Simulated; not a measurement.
LaAs

```yaml
crystal:
  lattice:
    - [3.79428, 0.00000, 0.00000]
    - [0.00000, 3.79428, 0.00000]
    - [0.00000, 0.00000, 3.79428]
  atoms:
    - { symbol: La, position: [0.00000, 0.00000, 0.00000] }
    - { symbol: As, position: [0.50000, 0.50000, 0.50000] }
```

Space group Pm-3m; started from the CsCl prototype, which need not be the ambient phase; changed on purpose from its base cell (volume × 1.040); computed pressure about −2 GPa in this cell.

All numbers below come from DFT PBE, scalar-relativistic, plane waves, PAW.

The density is the valence pseudo-density of a PAW calculation; it isn't the true density close to the nuclei.

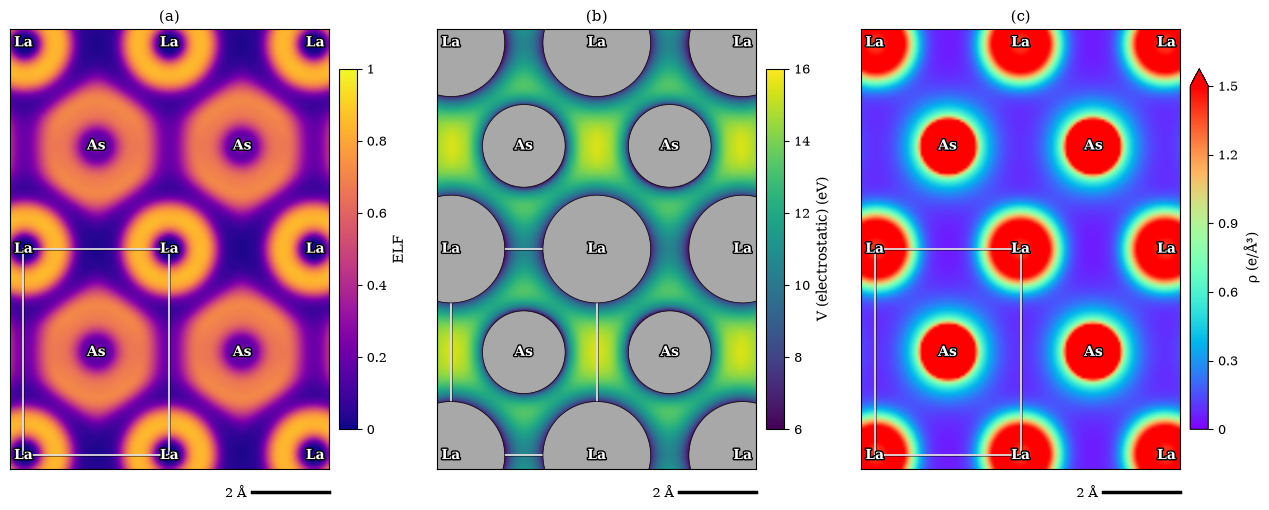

Figure 1. (a) electron localisation function; (b) electrostatic potential (local pseudopotential plus Hartree) felt by an electron; (c) valence electron density on the (11̄0) plane of the conventional cell. Grey discs cover the atomic cores in the potential map.

**Describe what can be read from this map.**

- The section cuts through La and As sites.
- La–As (3.29 Å): ρ at the midpoint is about 0.17 e/Å³; the ELF peaks at about 0.70 in the valence shell of As, 1.2 Å from its nucleus, and drops to about 0.20 between the two atoms.
- Between the atoms the lowest density in this plane is 0.05 e/Å³.
- The features right at La lie inside the PAW spheres, where the map follows smoothed inner orbitals and isn't to be read closely.
- Outside the cores the potential energy rises away from the atoms and is highest about 1.9 Å from the nearest atoms; its zero is arbitrary.

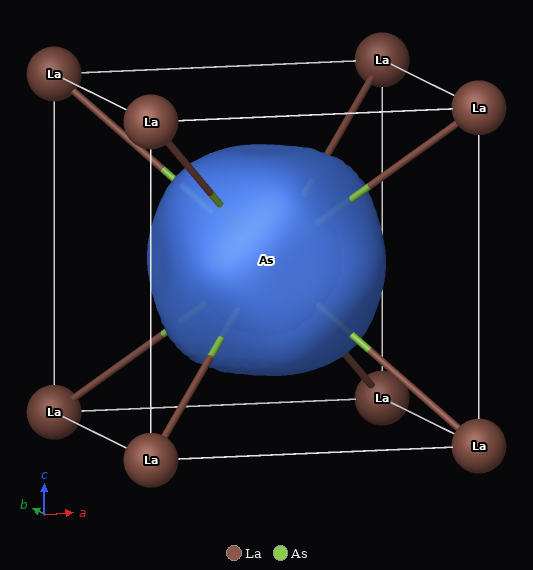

Figure 2. Isosurface of the electron localisation function at 0.65 (blue), seen slightly off an axis. Core shells and regions of very low density are left out. Sticks mark near contacts.

**What do the ELF domains correspond to?**

The ELF exceeds this value in one region wrapped around As (its valence shell), counted in one cell of 2 atoms. Regions shared between cells count once.

**Does the calculation make it a metal, or give it a gap?**

It has no gap at the Fermi level in this calculation.

Cost: the PBE single point behind this (2 atoms in its input) took 2.1 s on 2 threads of Arm Neoverse V2, with a peak memory of 0.36 GiB. The command was `dft run input.yaml --threads 2 --pin off --max-ram 2662MiB --backend cpu --events-out ev --progress --plain --runs-dir out`. The host was shared, so the time is rough. The program was a development build.
